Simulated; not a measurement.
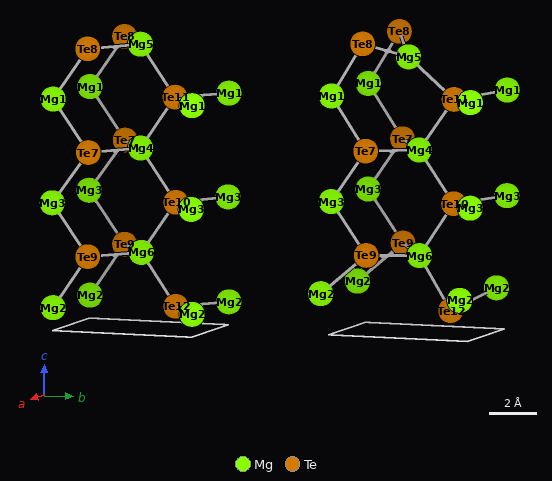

Two geometries of a slab of composition Mg₆Te₆, drawn at one scale. One is the start of a relaxation, the other its converged end. The picture is a ball-and-stick view of the cell of the calculation, outlined in the plane, without the vacuum, seen slightly off an axis.

Computed with DFT, PBEsol, PAW, plane waves. Set-up: plane-wave cutoff 420 eV; k-point mesh 6 × 4 × 1; no spin polarisation; atoms relaxed in a fixed cell; force threshold 0.03 eV/Å; at most 80 steps.

Question: Which one is relaxed?

Answer: The right one is the relaxed one. Mg2 moves most relative to the structure's centre: 0.71 Å at 32° to the normal (+c side). Largest moves by element: Mg 0.71 Å, Te 0.22 Å. The lattice vectors keep their values. Some distances before and after: Mg2–Te12 2.815 → 2.724 Å, Mg2–Te9 2.826 → 2.749 Å, Mg6–Te10 2.770 → 2.827 Å, Mg4–Te7 2.744 → 2.800 Å. Bond angles that change, for instance: Mg1–Te8–Mg5 109.8° → 90.0°, Mg1–Te8–Mg5 109.2° → 90.1°, Mg4–Te11–Mg5 110.4° → 94.7°. The energy falls by 0.763 eV per cell of the calculation in 5 geometry steps. The largest force component goes from 0.75 to 0.017 eV/Å. The run took 4.4 s on 1 × NVIDIA GB200 with 8 threads of Arm Neoverse-V2, peak memory 1.9 GiB.
